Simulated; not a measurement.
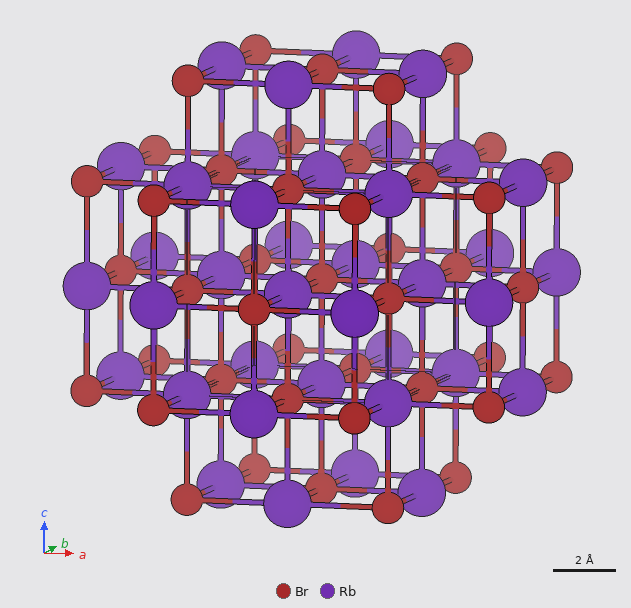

We look at a ball-and-stick model of the crystal slightly off an axis. The parallelepiped is the drawn cell (a repeat of the simulation cell). Bonded atoms from the next cells complete the picture.

RbBr, a = 6.915 Å, b = 6.915 Å, c = 6.915 Å, α = 89.53°, β = 89.53°, γ = 89.53°. Strictly the space group is R-3m (No. 166, within 0.01 Å). It is a distorted form of a face-centred cubic structure, space group Fm-3m (No. 225) within 0.25 Å: rock salt (NaCl type). Origin of the cell: a structure type filled with these elements by a generator (whether the compound takes this form wasn't checked). The cell was then strained or its atoms displaced on purpose. It was run through an electronic-structure code as a DFT input.

This one geometry was computed with an electronic-structure code (DFT, plane waves, PAW) at three levels of theory: HSE06, PBE and r2SCAN. It was relaxed with r2SCAN and then strained.

**How does the band gap change with the level of theory?**

PBE: a gap of 4.29 eV, direct; r2SCAN: a gap of 4.89 eV, direct; HSE06: a gap of 5.44 eV, direct.

**Collect the results in a table.**

| level | cutoff (eV) | k-mesh of the run's cell | gap (eV) | pressure (GPa) |
| --- | --- | --- | --- | --- |
| HSE06 | 420 | 4×4×4 | 5.44 | 0.4 |
| PBE | 420 | 6×6×6 | 4.29 | 0.6 |
| r2SCAN | 500 | 6×6×6 | 4.89 | 0.1 |

Gaps are taken on the k-mesh or band path of each run.

Wall-clock times with 2 atoms in the input: PBE single point, 0.7 s; r2SCAN single point, 1.7 s; HSE06 single point, 12 s. They ran on 4 threads of Arm Neoverse V2. Launch command: `dft run input.yaml --threads 4 --pin off --max-ram 4608MiB --backend cpu --events-out ev --progress --plain --runs-dir out`. This isn't a like-for-like benchmark. The hosts were shared with other jobs. The program was a development build.
